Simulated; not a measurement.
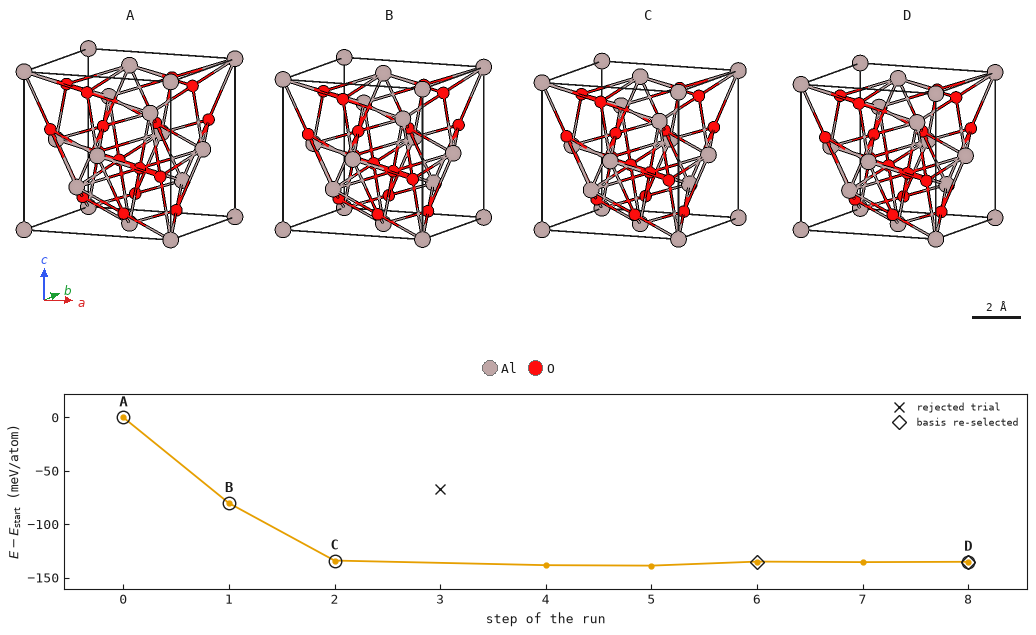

Frames of a relaxation of solid AlO2 (a generated structure, set up in Fd-3m) (coarse preliminary run), marked on the history of the run. The picture is a ball-and-stick view of the conventional cell (4 times the calculation's cell), seen slightly off an axis. Lengths and directions refer to the drawn axes.

The calculation used an electronic-structure code, DFT PBE, scalar-relativistic, plane waves, PAW. Settings: plane-wave cutoff 420 eV; k-point mesh 4 × 4 × 4; occupations gaussian; smearing width 0.1 eV; collinear spin; cell and atoms relaxed; force threshold 0.04 eV/Å; at most 70 steps.

Q: Describe the path.

A: The atoms keep their places relative to the cell (all moves are under 0.005 Å). The volume changes by −22.1 %, with a = b = c 6.791 → 6.247 Å (−8.0 %). Near-neighbour distances that change, for instance: Al–O 2.815 → 2.590 Å. The space group stays Fd-3m (No. 227). After 5 accepted moves (8 points after the start) the energy has fallen by 135 meV per atom. All forces vanish by symmetry, so only the cell relaxes. The pressure goes from −9.96 to −0.01 GPa. The line search rejected the trial step at point 3 of the run, counted from 0. The SCF was repeated twice at an unchanged geometry on a basis and grid sized afresh for the cell, which shifted the energy by 3.8 meV per atom at most. The program noted that the starting moments weren't kept. The run took 29 s on 1 thread of Arm Neoverse V1, with other jobs on the host, peak memory 0.33 GiB. Energy changes below include the shifts from bases selected anew. From step 0 to 1: volume −13.9 %, energy −80.2 meV per atom. From step 1 to 2: volume −6.3 %, energy −53.8 meV per atom. From step 2 to 8: volume −3.4 %, energy −1.2 meV per atom.

```tsv
step	E − E(0), meV/atom	pressure, GPa	volume, Å³/atom	note
0	0.00	-9.96	13.047	
1	-80.19	-3.25	11.230	
2	-133.94	-3.43	10.523	
3	-66.74	22.34	8.954	rejected
4	-138.26	-0.73	10.283	
5	-138.69	-0.02	10.225	
6	-134.92	-0.81	10.225	same geometry, new basis
7	-135.41	0.03	10.160	
8	-135.10	-0.01	10.160	same geometry, new basis
```
